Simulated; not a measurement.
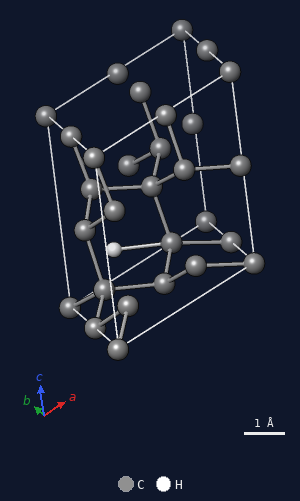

Starting frame of a dynamics run of C with an interstitial H (17 atoms in the cell). It starts from the last geometry of an earlier run, with fresh velocities. Style: ball-and-stick. Shown: the reduced simulation cell, slightly off an axis. Bonds to atoms that aren't drawn are left out. Lengths and directions refer to the drawn axes.

Computed with an electronic-structure code, DFT LDA, scalar-relativistic, plane waves, PAW.

The input:
```yaml
crystal:
  lattice:
    - [0.0, 3.57, 3.57]
    - [3.57, 0.0, 3.57]
    - [3.57, 3.57, 0.0]
  atoms:
    - { symbol: C, position: [-0.00625877, -2.375e-05, -0.00392581] }
    - { symbol: C, position: [0.13021592, 0.10669845, 0.13922881] }
    - { symbol: C, position: [-0.01383612, 0.00368229, 0.50889823] }
    - { symbol: C, position: [0.12216442, 0.11704441, 0.63678181] }
    - { symbol: C, position: [0.00090079, 0.49697434, -0.00367243] }
    - { symbol: C, position: [0.13028135, 0.61259421, 0.11350477] }
    - { symbol: C, position: [0.01125716, 0.48304328, 0.5053884] }
    - { symbol: C, position: [0.12661605, 0.60864901, 0.63975936] }
    - { symbol: C, position: [0.5203476, 0.00656693, -0.01993384] }
    - { symbol: C, position: [0.62866318, 0.11354976, 0.12347813] }
    - { symbol: C, position: [0.50673067, -0.02474131, 0.51338796] }
    - { symbol: C, position: [0.63079444, 0.11332979, 0.62390584] }
    - { symbol: C, position: [0.50891327, 0.49356079, 0.00113994] }
    - { symbol: C, position: [0.6240479, 0.59938487, 0.13901554] }
    - { symbol: C, position: [0.50323159, 0.47994213, 0.51399753] }
    - { symbol: C, position: [0.63419618, 0.61563073, 0.62412871] }
    - { symbol: H, position: [0.29229319, 0.82603984, 0.2033733], spin: 1.0 }
magnetization:
  spin_polarized: true
basis:
  ecutwfc: 420.0
kpoints:
  mp_grid: { grid: [2, 2, 2] }
hamiltonian:
  xc: lda
scf:
  occupations: { method: fermi_dirac, width: 0.02 }
  lower_state_search: "off"
  max_iter: 83
md:
  timestep: 0.5
  n_steps: 200
  ensemble: nvt_langevin
  temperature: 840.0
  initial_velocities: maxwell_boltzmann
  seed: 548548
  friction: 1.0
```

Command:
```bash
dft run input.yaml --threads 1 --pin off --max-ram 3072MiB --backend cpu --events-out ev --progress --plain --runs-dir out
```

Q: Predict how the run goes.

A: The mean temperature in the second half is 842 K (standard deviation 160 K). The potential energy in the second half lies on average 4.9 meV per atom above the first frame. Root-mean-square distances from the starting positions over the second half, with the common drift of all atoms taken out: H 0.39 Å, C 0.08 Å. The run lasts only 100 fs, too short to tell vibration from diffusion. The friction is so strong that the slow modes are overdamped, and the motion no longer resembles free dynamics.

Along the run (each row but the first and the last is the mean over the interval that it begins):

| time (fs) | potential energy (meV/atom) | T (K) |
| --- | --- | --- |
| 0.0 | 0.0 | 791 |
| 16.5 | 40.3 | 763 |
| 33.0 | 31.5 | 887 |
| 49.5 | 0.4 | 874 |
| 66.0 | 14.2 | 780 |
| 82.5 | 0.4 | 885 |
| 99.0 | 4.6 | 652 |

The paths of the atoms:

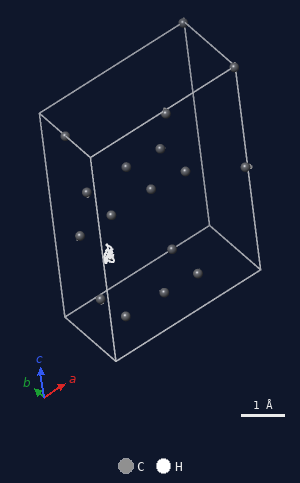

Limits of the set-up: the k-point mesh may be coarse for a cell with partly filled bands; the periodic images lie only 5.0 Å apart, so the values are limited by the cell's size.

Cost: 18 min on 1 thread of Arm Neoverse V1, on a shared host, peak memory 0.37 GiB.
